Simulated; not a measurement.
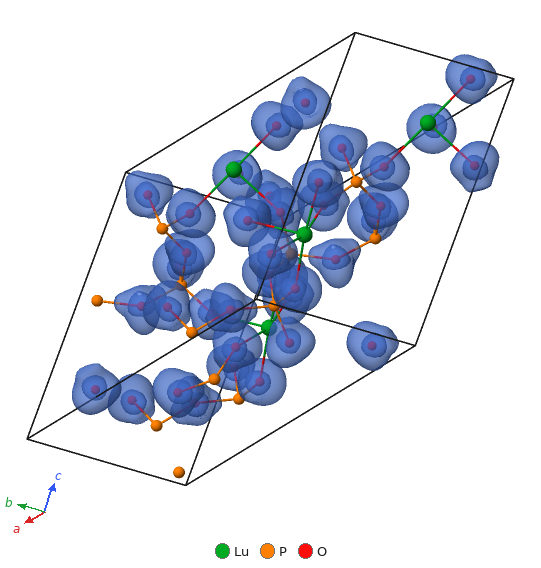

Figure. LuP3O9. Isosurface of the ELF at 0.75 (blue), seen at an oblique angle. Core shells and regions of very low density are left out. Sticks mark near contacts.

Space group Cc; a structure from a database of computed crystals, not necessarily the ambient phase.

Computed with DFT, PBE, plane-wave PAW, default files, scalar-relativistic.

### Identify the bonds, lone pairs and shells in this picture.

The surface consists of 36 regions on O in which the atom's valence shell and bonds are merged, counted in one cell of 52 atoms. Regions shared between cells count once.

Values along the shortest contacts:
P–O (1.49 Å): the ELF peaks at about 0.85 between the atoms (a polar covalent bond). Lu–O (2.19 Å): the ELF peaks at about 0.85 in the valence shell of O, 0.6 Å from its nucleus, and drops to about 0.10 between the two atoms: no shared electron pair shows on this line.

Run time: the run behind this (26 atoms in its input) took 62 s of wall time on 4 threads (processor not recorded). The command was `dft run input.yaml --threads 4 --pin off --max-ram 8192MiB --backend cpu --events-out ev --progress --plain --runs-dir out`. The program was a development build.
